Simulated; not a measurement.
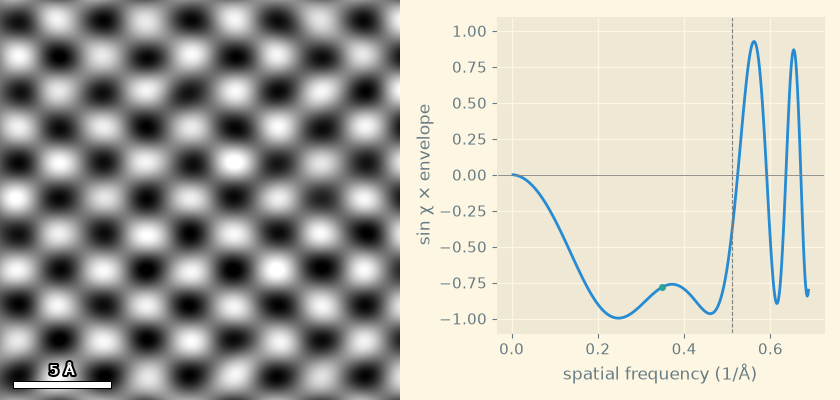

Phase-contrast TEM-like image of Pb (Pm-3n, No. 223) along [211]. Simulated in the weak-phase-object approximation with neutral-atom potentials: 300 kV, Cs = 1.00 mm, defocus −532 Å (negative is underfocus), defocus spread 20 Å, aperture 0.51 1/Å. The speckle of an amorphous layer was added. Structure: the geometry relaxed with DFT, PBE, plane waves (420 eV) with PAW, scalar-relativistic; the starting structure was generated, so it need not be a known form of this composition.

The plot gives the contrast transfer function, the aperture (dashed) and the crystal's spatial frequencies that carry visible contrast (dots).

### Do the atom columns appear dark or bright, and why?

Dark. With positive Cs and underfocus sin χ is negative over the pass band, so the strongest columns (Pb) come out darker than the background.

### What point resolution do these settings give, and which lattice spacings pass?

About 2.0 Å (0.66 |Cs|^(1/4) λ^(3/4) with λ = 0.0197 Å). The spacings that carry visible contrast are {210} at 2.87 Å. Columns 1.13 Å apart are closer than that and merge.

Run time: the PBE relaxation behind this (8 atoms in its input) needed 35 s on 2 threads (processor not recorded). The program was a development build.
